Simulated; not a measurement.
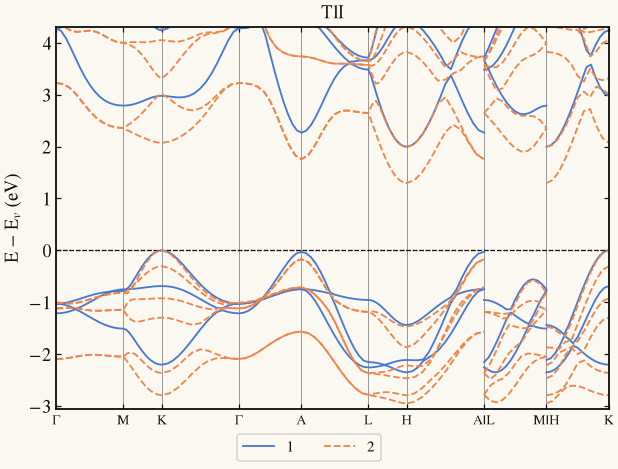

Band structures of TlI, space group P-6m2, 2 atoms in the cell, by two methods on the same cell. Each is counted from its own valence-band top.

**Which curve is which? The methods: PBE, PBE+SOC.**

1 is PBE; 2 is PBE+SOC. PBE gives a gap of 2.00 eV along the path and PBE+SOC gives a gap of 1.30 eV along the path. Spin-orbit coupling splits levels that are degenerate without it.

Settings. PBE: DFT PBE, scalar-relativistic, plane waves, PAW, no spin polarisation, 6×6×6 k mesh, 420 eV cutoff. PBE+SOC: DFT PBE, spin-orbit coupling, plane waves, PAW, 6×6×6 k mesh, 420 eV cutoff.

The structure is an invented one, so it need not be a known or stable phase.

Time and hardware: of two timed runs behind this (inputs of 2 atoms), the shorter took 31 s of wall time and the longer 72 s, on one thread of Arm Neoverse V1. The hosts were shared, so the times are rough. The program was a development build.
